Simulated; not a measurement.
**GaO4: density, localisation and related maps**

```
Ga O
1.0
     3.73707    0.00000    0.00000
     0.00000    3.73707    0.00000
     0.00000    0.00000    6.37440
Ga O
1 4
Direct
  0.50000 0.50000 0.00000
  0.00000 0.50000 0.50000
  0.50000 0.00000 0.50000
  0.50000 0.50000 0.26709
  0.50000 0.50000 0.73291
```

Space group P4/mmm; a structure generated by program, which may or may not match a known phase; spin-polarised.

These are results of DFT PBE, scalar-relativistic, plane waves, PAW, not measurements.

In a PAW calculation such maps are meaningful between the atoms, not at the nuclei.

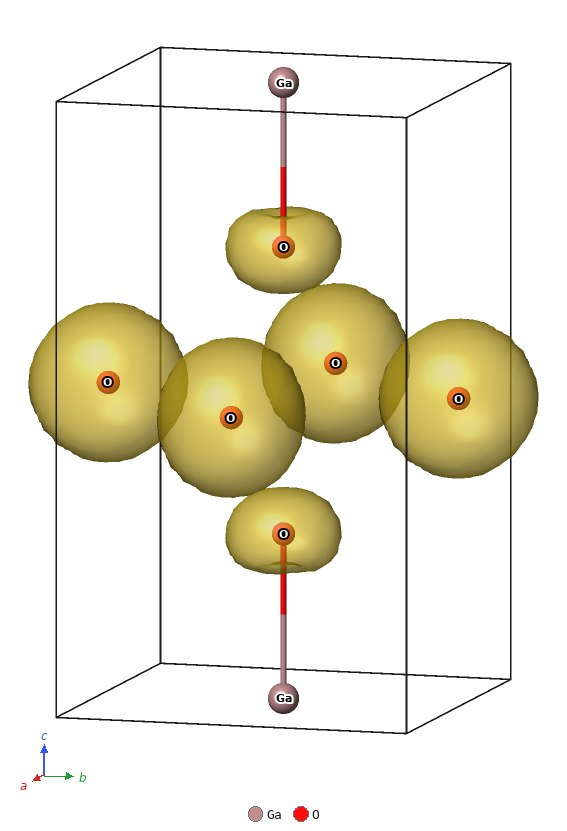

Figure 1. Isosurfaces of the magnetisation density (up minus down) at +0.2 (yellow) and −0.2 e/Å³ (cyan), seen slightly off an axis. Sticks mark near contacts.

> Where is the spin, and how is it ordered?

The largest spin moments sit on O: +1.9 μB (×2) in one cell of 5 atoms, with smaller moments on other sites: O (up to +0.38 μB): parallel moments (a ferromagnetic arrangement) in this solution. The cell of the calculation (5 atoms) carries 5.0 μB of net spin moment. Only one sign reaches the isovalue.

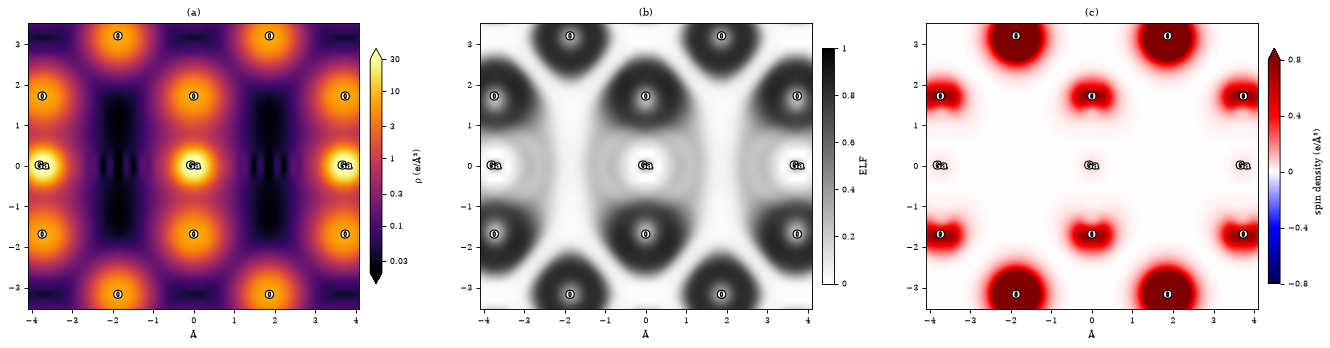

Figure 2. (a) valence charge density (pseudo); (b) ELF; (c) spin density (up minus down) on the (100) plane of the conventional cell.

> What do the fields say about this system?

- The plane passes through Ga and O nuclei.
- Ga–O (1.70 Å): ρ is about 1.1 e/Å³ halfway; the ELF peaks at about 0.75 in the valence shell of O, 0.6 Å from its nucleus, and is about 0.50 at the midpoint.
- The density dies away to nearly zero in the voids.

> Metal or insulator at this level of theory?

It is metallic or semimetallic at this level of theory: no gap opens.

Time and hardware: the PBE cell relaxation behind this (5 atoms in its input) took 5.9 min of wall time on one thread of Arm Neoverse V2, with a peak memory of 0.55 GiB. Launch command: `dft run input.yaml --threads 1 --pin off --max-ram 2560MiB --backend cpu --events-out ev --progress --plain --runs-dir out`. The host was shared, so the time is rough. The program was a development build.
